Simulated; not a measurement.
The input:

```
crystal:
  lattice:
    - [0.0, 3.012028947, 3.012028947]
    - [3.012028947, 0.0, 3.012028947]
    - [3.012028947, 3.012028947, 0.0]
  atoms:
    - { symbol: Cu, position: [0.0, 0.0, 0.0] }
    - { symbol: I, position: [0.25, 0.25, 0.25] }
kpoints:
  mp_grid: { grid: [8, 8, 8] }
  band_path:
    path:
      - [[0.0, 0.0, 0.0], [-0.5, -0.5, 5.322179315639e-17], [-0.375, -0.375, 0.25]]
      - [[-0.375, 3.148751201212e-17, 0.375], [0.0, 0.0, 0.0], [-6.160884937712e-17, 9.07014354429e-18, 0.5], [-0.5, -0.25, 0.25], [-0.5, -0.5, 5.322179315639e-17]]
    npoints: 10
hamiltonian:
  xc: pbe
scf:
  occupations: { method: fermi_dirac, width: 0.02 }
  n_extra_bands: 4
output:
  forces: true
  stress: true
  eigenvalues: true
```

System: zincblende CuI, space group F-43m, 2 atoms in the primitive cell, relaxed with r2SCAN.

Computed with an electronic-structure code: PBE, built-in PAW set, no spin polarisation, no spin-orbit coupling, 8×8×8 k mesh, 420 eV cutoff.

What will the band structure and density of states look like? The path is Γ–X–U|K–Γ–L–W–X.

A semiconductor. The gap along this path is 1.17 eV and direct: both edges lie at Γ. Three bands meet at the valence-band top at Γ: it is triply degenerate (spin aside). The direct gaps are 1.17 eV at Γ, 2.90 eV at L and 4.23 eV at X. Within the window shown, the tallest peak of the filled states lies 1.9 eV under the valence-band top, at about 9.2 states per eV and cell.

Spin-orbit coupling is left out, which matters for I. LDA, GGA and most meta-GGA functionals understate gaps.

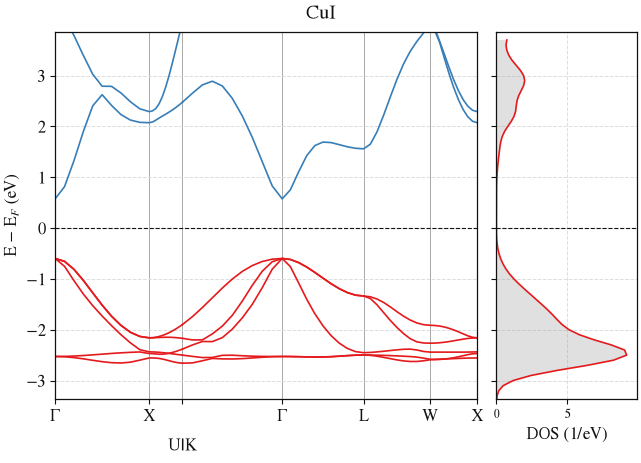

Band structure and density of states. Energies are counted from the Fermi level. The DOS curve is built from the levels of the k mesh with Gaussians 0.55 eV wide, which also blur the band edges; ripples of that width can come from the mesh.

Timing: the PBE band structure behind this (2 atoms in its input) took 2.1 s on 4 threads of Arm Neoverse V1. Launch command: `dft run input.yaml --threads 4 --pin off --max-ram 7372MiB --backend cpu --events-out ev --progress --plain --runs-dir out`. The host was shared, so the time is rough. The program was a development build.
